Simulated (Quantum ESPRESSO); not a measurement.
# W2B: relaxation of cell and atoms

- system: W2B (Fd-3m, 6 atoms in the cell)
- method: Kohn-Sham DFT of a periodic cell, LDA, GBRV 1.5 LDA, no spin polarisation (Quantum ESPRESSO 7.5)

The structure was made by swapping elements on the sites of another compound; it need not be a known phase.

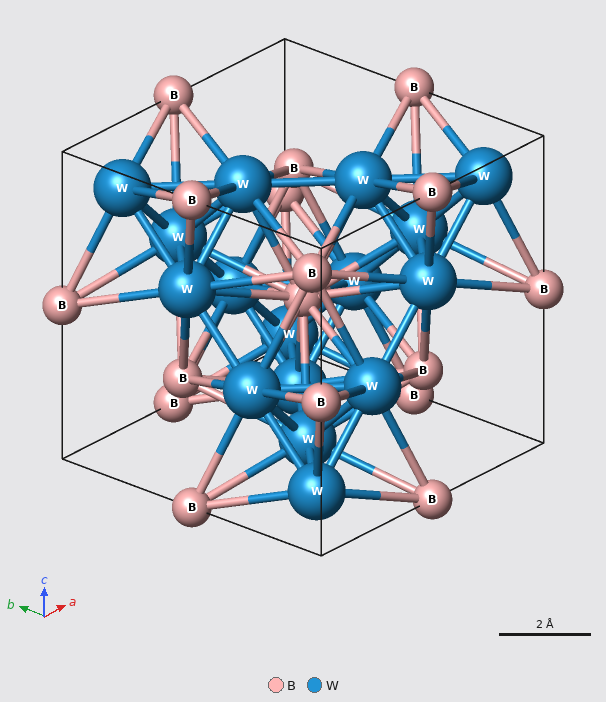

**Figure 1.** The structure as given in the input (ball-and-stick view of the cell 4 times as large as that of the calculation, set on its symmetry axes, seen at an oblique angle). An atom can appear more than once, as a periodic image.

**Input file**
```python
import numpy as np
from ase.calculators.espresso import Espresso, EspressoProfile
from ase.io import read

atoms = read('POSCAR')

input_data = {
    'control': {'calculation': 'scf', 'prefix': 'pwscf', 'outdir': './tmp', 'tprnfor': True, 'tstress': True, 'disk_io': 'low'},
    'system': {'ecutwfc': 27.0, 'ecutrho': 216.0, 'nbnd': 42, 'occupations': 'smearing', 'smearing': 'mv', 'degauss': 0.00734986},
    'electrons': {'conv_thr': 1.2e-09, 'electron_maxstep': 120, 'mixing_beta': 0.5},
}
pseudopotentials = {'W': 'w_lda_v1.2.uspp.F.UPF', 'B': 'b_lda_v1.4.uspp.F.UPF'}
profile = EspressoProfile(command='pw.x', pseudo_dir='pseudo')
dft = Espresso(profile=profile, input_data=input_data, pseudopotentials=pseudopotentials, kpts=(3, 3, 3), koffset=(0, 0, 0))
atoms.calc = dft

from ase.optimize import LBFGS
from ase.filters import FrechetCellFilter
done = LBFGS(FrechetCellFilter(atoms), trajectory='opt.traj').run(fmax=0.02, steps=30)
print('converged', done)
print('cell (A)', np.round(atoms.cell.cellpar(), 5))
print(f'energy {atoms.get_potential_energy():.8f} eV')
print('forces (eV/A)')
print(np.round(atoms.get_forces(), 6))
print('stress (eV/A^3, Voigt)')
print(np.round(atoms.get_stress(), 8))
print(f'Fermi level {dft.get_fermi_level():.4f} eV')
```

**File POSCAR**
```
BW2
1.0
    0.0000000000      3.7684276700      3.7684276700
    3.7684276700      0.0000000000      3.7684276700
    3.7684276700      3.7684276700      0.0000000000
B W
2 4
Direct
    0.5000000000      0.5000000000      0.5000000000
    0.7500000000      0.7500000000      0.7500000000
    0.1250000000      0.1250000000      0.1250000000
    0.6250000000      0.1250000000      0.1250000000
    0.1250000000      0.1250000000      0.6250000000
    0.1250000000      0.6250000000      0.1250000000
```

Hardware: 1 thread of Intel Xeon (Granite Rapids), 16 GiB of memory available, shared host.

Run as:
```bash
OMP_NUM_THREADS=1 python run.py
```

**What the program printed**
```
Step          Energy          fmax
LBFGS:    0    -8826.069381        3.030875
LBFGS:    1    -8826.425373        2.696440
LBFGS:    2    -8827.458792        1.006333
LBFGS:    3    -8827.571234        0.103725
LBFGS:    4    -8827.578747        0.002034
converged True
cell (A) [ 5.02632  5.02632  5.02632 60.      60.      60.     ]
energy -8827.57874677 eV
forces (eV/A)
[[-0.  0.  0.]
 [ 0. -0. -0.]
 [-0.  0.  0.]
 [ 0.  0.  0.]
 [ 0. -0.  0.]
 [ 0. -0.  0.]]
stress (eV/A^3, Voigt)
[ 0.00013589  0.00013589  0.00013589 -0.          0.         -0.        ]
Fermi level 17.3102 eV
```

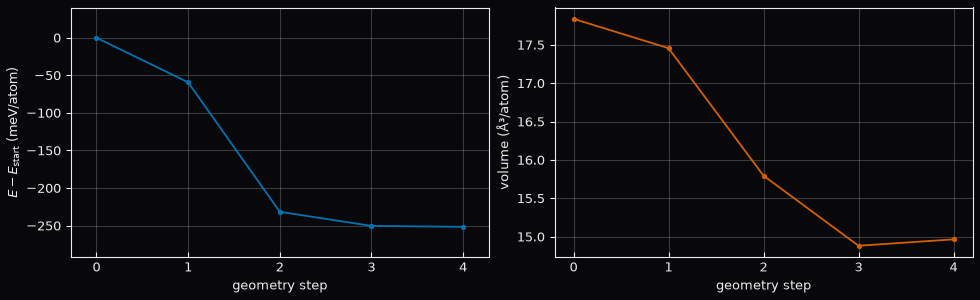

**Figure 2.** Progress of the relaxation, step by step (steps are counted from 0).

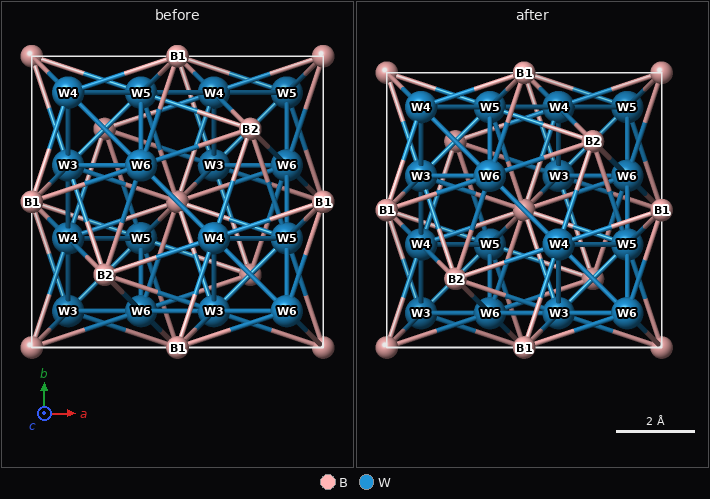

**Figure 3.** Before (left) and after (right) the relaxation, at one scale (ball-and-stick view of the cell 4 times as large as that of the calculation, set on its symmetry axes, along the c axis). No atom moves by more than 0.005 Å relative to the cell. The drawn cell changes as follows: a = b = c 7.537 → 7.108 Å (−5.7 %); the volume changes by −16.1 %. Among the contacts that change: B1–W3 3.125 → 2.947 Å, W3–W4 2.665 → 2.513 Å. The space group stays Fd-3m (No. 227). Over 4 geometry steps the energy falls by 252 meV per atom. All forces vanish by symmetry, so only the cell relaxes. (Atoms are counted from 1 in the order of the input.)

**Key numbers**

- outcome: converged
- space group (tolerance 0.01 Å): Fd-3m (227)
- electrons treated: 62
- free energy: −8827.5795 eV
- Fermi energy: 17.310 eV
- gap on the k-point mesh: none (metallic)
- pressure: −0.02 GPa
- final volume: 89.79 Å³
- largest force (length of the vector) at the end: under 0.001 eV/Å
- final cell: a = 5.026 Å, b = 5.026 Å, c = 5.026 Å, α = 60.00°, β = 60.00°, γ = 60.00°
- wall time: 83 s
- peak memory: 0.31 GiB

**Notes**

Settings chosen away from the usual ones: ecut_scale set to 0.6. The settings depart from the standard set-up of this series, which can bear on the numbers. Further notes kept with the run: negative rho. Points of doubt noted for this run: coarse mesh. Spin–orbit coupling is left out, which matters for W.
